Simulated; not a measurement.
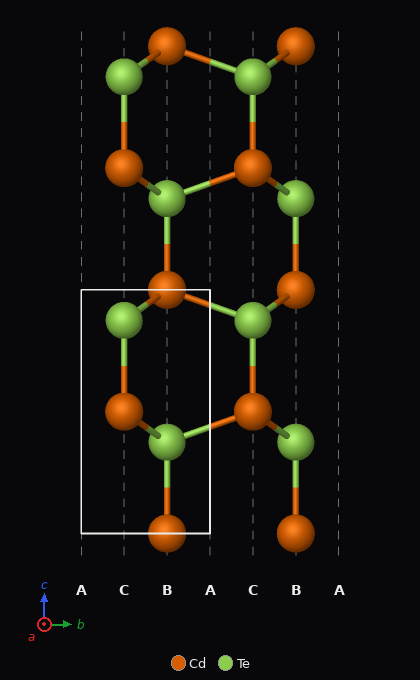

The picture looks along a close-packed row of the hexagonal mesh; c points upwards. The dashed lines mark the three columns A (0, 0), B (1/3, 2/3) and C (2/3, 1/3). The sequence starts with the first layer at or above the cell's origin.

CdTe: the geometry relaxed with the program, DFT, r2SCAN, plane waves, PAW; the starting structure was generated, so it need not be a known form of this composition.

> Read off the stacking sequence over one period.

Cd(B) – Te(B) – Cd(C) – Te(C) (four layers in 7.60 Å).

> How are the Te layers alone stacked?

Te layers alone: BC, the hexagonal close-packed type.

> Which positions between or in the Te layers do the other atoms fill?

Cd: two tetrahedral sites in each hexagonal cell.

> What short polytype symbol fits?

Polytype symbol 2H, the symbol of a tetrahedral polytype (number of double layers in the repeat and lattice).

Cost: the r2SCAN relaxation behind this (4 atoms in its input) took 35 s on 2 threads (processor not recorded). The command was `dft run input.yaml --threads 2 --pin off --max-ram 2211MiB --backend cpu --events-out ev --progress --plain --runs-dir out`. The program was a development build.
